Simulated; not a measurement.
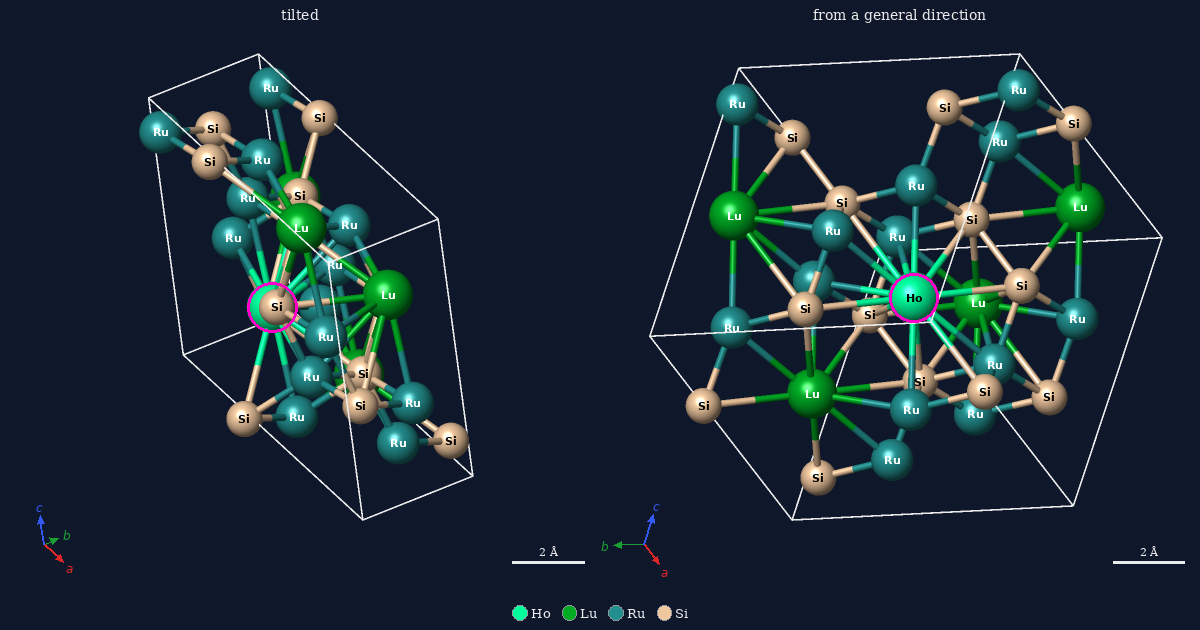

Shown here is a ball-and-stick view of the crystal, taken slightly off an axis and from a general direction. Thin lines show the supercell, with boundary atoms drawn in all their periodic places. The host is LuSi$_{2}$Ru$_{2}$, in a cell of 25 sites, and the cell is neutral. A ring marks the defect's site.

Where does the cell differ from the host, and how?

Holmium on a lutetium site (a substitutional impurity). It is bonded to ten Si and eight Ru (about 3.2 to 3.5 Å to Si, 3.2 Å to Ru). Some metal-metal contacts may not be counted.

The atoms were relaxed in the host's cell with DFT PBE, scalar-relativistic, plane waves, PAW.

The PBE relaxation behind this (25 atoms in its input) took 23 min of wall time on 8 threads of Arm Neoverse V2, with a peak memory of 7.4 GiB. The machine was shared, and the program was a development build.
